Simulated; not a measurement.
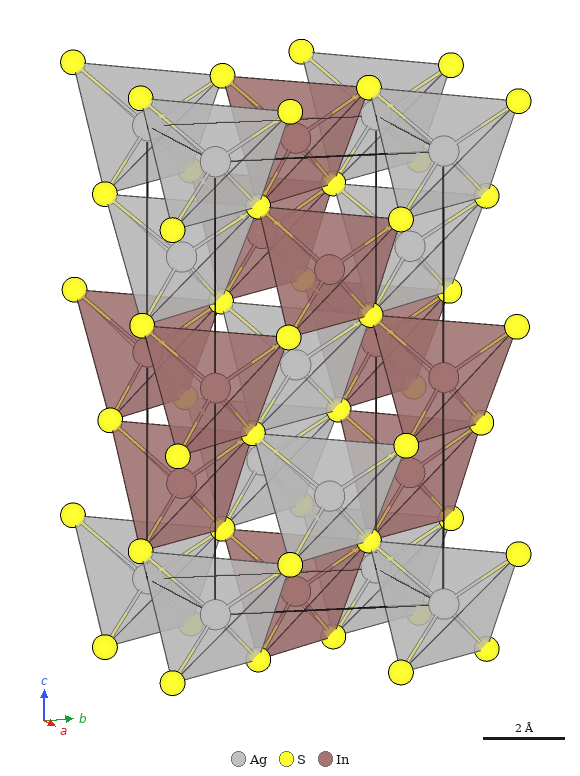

The figure gives a polyhedral picture of the atoms, viewed slightly off an axis. The parallelepiped is the conventional unit cell. Some neighbours outside the box are added.

InAgS2, chalcopyrite, space group I-42d (No. 122), a = 5.892 Å, b = 5.892 Å, c = 11.348 Å, α = 90.00°, β = 90.00°, γ = 90.00°. Starting structure: a structure type filled with these elements by a generator (whether the compound takes this form wasn't checked). Earlier steps of the study may have refined or changed the cell and positions. It was run through an electronic-structure code as a DFT input.

This one geometry was computed with an electronic-structure code (DFT, plane waves, PAW) at four levels of theory: r2SCAN, PBE with spin-orbit coupling, PBE and HSE06. It was relaxed beforehand with r2SCAN.

Which level gives the highest pressure at this volume, and what does that say about its equilibrium volume?

Answer. Highest: PBE with spin-orbit coupling (1.6 GPa) and PBE (1.6 GPa), which points to the largest equilibrium volume. Lowest, with the smallest volume: r2SCAN (0.0 GPa) and HSE06 (0.2 GPa). Levels within 0.5 GPa of each other can't be told apart.

How does the band gap change with the level of theory?

Answer. PBE with spin-orbit coupling: a gap of 0.41 eV, direct; PBE: a gap of 0.42 eV, direct; r2SCAN: a gap of 0.82 eV, direct; HSE06: a gap of 1.47 eV, direct.

Collect the results in a table.

Answer.
| level | cutoff (eV) | k-mesh of the run's cell | gap (eV) | pressure (GPa) |
| --- | --- | --- | --- | --- |
| r2SCAN | 500 | 6×6×6 | 0.82 | 0.0 |
| PBE with spin-orbit coupling | 420 | 6×6×6 | 0.41 | 1.6 |
| PBE | 420 | 6×6×6 | 0.42 | 1.6 |
| HSE06 | 420 | 4×4×4 | 1.47 | 0.2 |

Gaps are taken on the k-mesh or band path of each run.

Cost: 4 timed runs behind this (inputs of 8 atoms) needed 42 s to 3.3 min of wall time each, on one thread of AMD EPYC 7R13 (Zen 3), plus one NVIDIA H100 GPU for 2 of the runs. Among them: r2SCAN single point, 57 s on one thread; PBE band structure, 62 s on one thread; HSE06 single point, 3.3 min on one NVIDIA H100 GPU, with one thread. This isn't a like-for-like benchmark. The hosts were shared, and the program was a development build.
